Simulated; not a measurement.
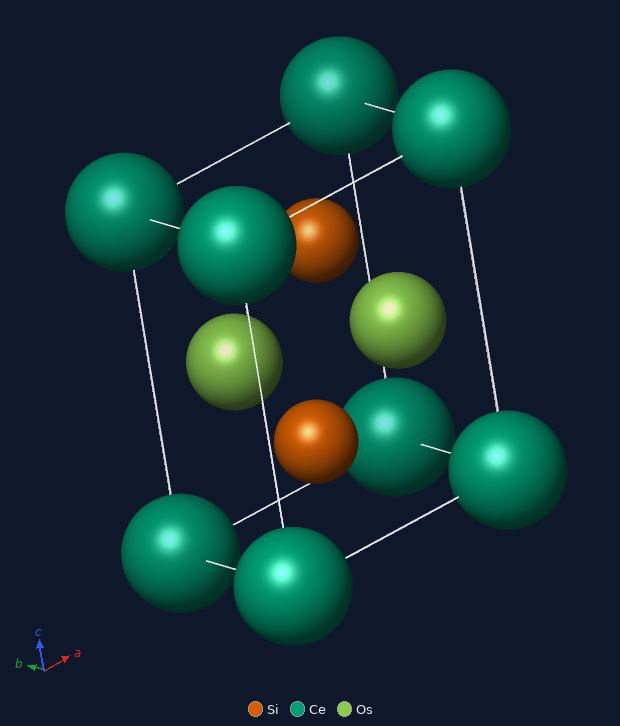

The image is a spheres-only drawing of a crystal, viewed slightly off an axis. The box is the simulation cell; atoms on or close to its faces, edges and corners are drawn wherever they repeat.

All computed values are from the program, DFT, PAW plane waves, r2SCAN. Settings: a cutoff energy of 500 eV, the zone sampled with 6×6×6 points, Fermi-Dirac smearing of 0.022 eV, no spin polarisation (a spin-restricted run, not always the ground state).

**Predict the Bader charges.**

Ce +1.61 e; Si +0.62 e; Os -1.43 e.

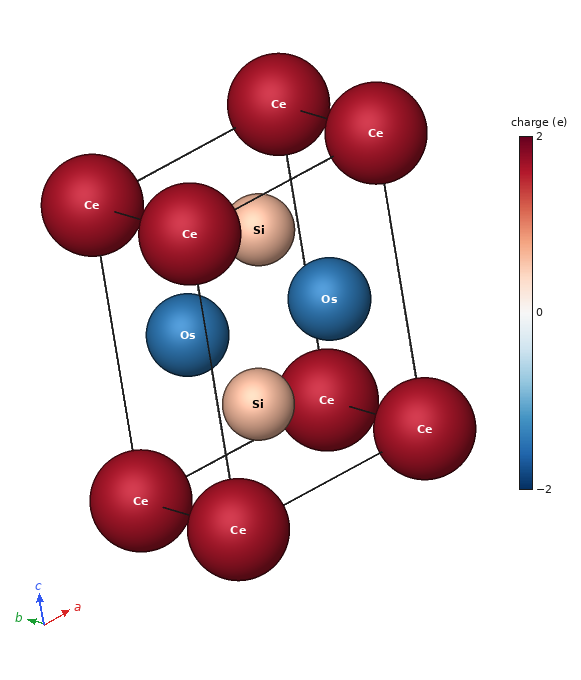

The atoms coloured by those charges.

It derives from a generated cell, made by putting these elements into a known structure type (the compound may or may not exist in this form). Relaxation method: DFT, PAW plane waves, r2SCAN.

Cost: the run behind this (5 atoms in its input) took 2.1 min of wall time on 2 threads (processor not recorded). Launch command: `dft run input.yaml --threads 2 --pin off --max-ram 3584MiB --backend cpu --events-out ev --progress --plain --runs-dir out`. The program was a development build.
